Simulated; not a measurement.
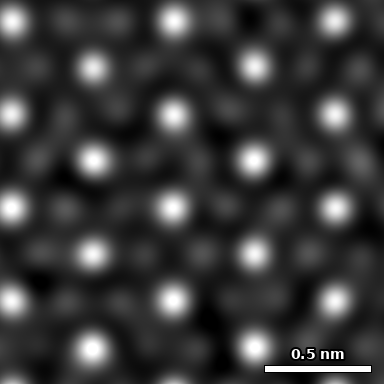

Dark-field STEM-like image of ThGe2 (P6/mmm, No. 191). Simulation: incoherent imaging, intensity Z^1.6 per atom, probe width 1.30 Å, thin sample. The probe carries 15 % of its weight in a tail 2.5 times as wide. The speckle of an amorphous layer was added. Atomic positions: the end point of a relaxation at fixed volume with DFT PBE, scalar-relativistic, plane waves, PAW; the starting structure was generated, so it need not be a known form of this composition.

```cif
data_structure
_symmetry_space_group_name_H-M 'P6/mmm'
_symmetry_Int_Tables_number 191
_cell_length_a 4.4485
_cell_length_b 4.4485
_cell_length_c 4.0309
_cell_angle_alpha 90.000
_cell_angle_beta 90.000
_cell_angle_gamma 120.000
_cell_volume 69.08
loop_
_atom_site_label
_atom_site_type_symbol
_atom_site_symmetry_multiplicity
_atom_site_Wyckoff_symbol
_atom_site_fract_x
_atom_site_fract_y
_atom_site_fract_z
_atom_site_occupancy
Th1 Th 1 a 0.00000 0.00000 0.00000 1
Ge1 Ge 2 d 0.33333 0.66667 0.50000 1
```

Q: Which beam direction gives this image, [212], [210], [100] or [001]? (Directions equivalent by symmetry count as one.)

A: [001]. The projected cells are 2.22 × 2.79 Å, 90° for [212]; 2.22 × 4.03 Å, 90° for [210]; 3.85 × 4.03 Å, 90° for [100]; 4.45 × 4.45 Å, 120° for [001], and the image repeats as the [001] one does.

A run of the PBE fixed-volume relaxation behind this (3 atoms in its input) needed 35 s of wall time on 2 threads (processor not recorded). Launch command: `dft run input.yaml --threads 2 --pin off --max-ram 2662MiB --backend cpu --events-out ev --progress --plain --runs-dir out`. The program was a development build.
